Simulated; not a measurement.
P (P6/mmm, No. 191): the geometry given to an electronic-structure calculation, possibly off equilibrium; the starting structure was generated, so it need not be a known form of this composition.

```
P
1.0
     4.73997    0.00000    0.00000
    -2.36999    4.10494    0.00000
     0.00000    0.00000    2.55165
P
3
Direct
  0.00000 0.00000 0.00000
  0.33333 0.66667 0.50000
  0.66667 0.33333 0.50000
```

> What will an integrated-DPC-like image along [102] show? Simulated as the projected potential of neutral atoms (B = 0.3 Å²) blurred by a 0.51 Å probe, the thin-sample limit of integrated differential phase contrast. Shot noise and a slight drift were added.

The columns repeat on a rectangular net of 1.74 × 4.10 Å (plane group p2mm). All columns are alike (P). The shortest distance between visible columns is 1.37 Å in projection. Along the beam the structure repeats every 6.96 Å (by the cell; the image doesn't show it).

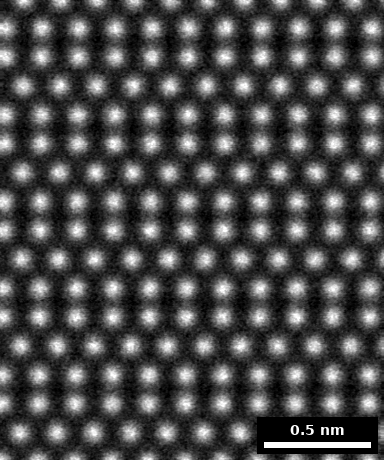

The simulated image.

Timing: the run behind this (3 atoms in its input) took 3.7 s (wall time) on 2 threads (processor not recorded). The program was a development build.
